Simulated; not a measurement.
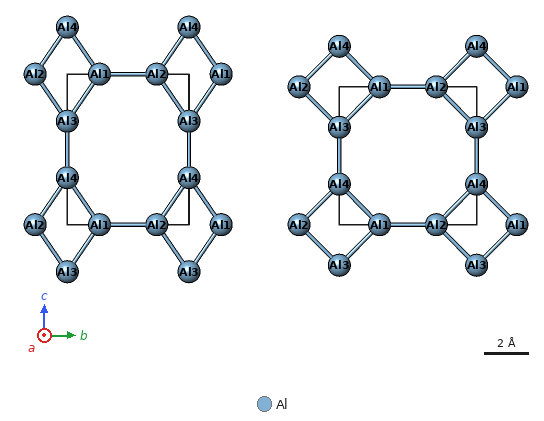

Two geometries of a crystal of Al (a generated structure, set up in Pmmm), drawn at one scale. One is the start of a relaxation, the other its converged end. Style: ball-and-stick. Shown: the cell of the calculation, along the a axis.

Level of theory: DFT PBE, scalar-relativistic, plane waves, PAW. (plane-wave cutoff 420 eV; k-point mesh 16 × 8 × 8; occupations gaussian; smearing width 0.1 eV; no spin polarisation; cell and atoms relaxed; force threshold 0.01 eV/Å; at most 80 steps)

**Which geometry has the lower energy?**

The right one is the relaxed one. The largest moves relative to the cell, 0.18 Å, are those of Al1 and Al2. Al1 goes along +b. The drawn cell changes as follows: a 2.731 → 2.717 Å (−0.5 %), b 5.645 → 6.371 Å (+12.9 %), c 6.984 → 6.399 Å (−8.4 %); the volume changes by +2.9 %. Some distances before and after: Al1–Al2 2.659 → 2.636 Å, Al3–Al4 2.619 → 2.639 Å, Al1–Al1 2.731 → 2.717 Å, Al1–Al3 2.644 → 2.650 Å. Among the angles between lasting bonds that change: Al3–Al1–Al4 111.2° → 90.4°, Al1–Al4–Al2 68.8° → 89.6°, Al2–Al1–Al3 124.4° → 134.8°. The space group, which depends on the tolerance, stays Pmmm (No. 47). Over 10 accepted moves (13 points after the start) the energy falls by 12.9 meV per atom. Largest force component: 0.19 eV/Å at the start, 0.0015 eV/Å at the end. The pressure goes from 0.37 to 0.00 GPa. The line search rejected the trial step at point 7 of the run, counted from 0. At 2 points the geometry stayed and the basis and grid were re-selected for the new cell (energy shift of 1.5 meV per atom at most each time).

Cost: the PBE cell relaxation behind this (4 atoms in its input) took 4.3 min (wall time) on one thread of AMD EPYC 7R43 (Zen 3), with a peak memory of 0.6 GiB. Launch command: `dft run input.yaml --threads 1 --pin off --max-ram 2560MiB --backend cpu --events-out ev --progress --plain --runs-dir out`. The host was shared with other jobs. The program was a development build.
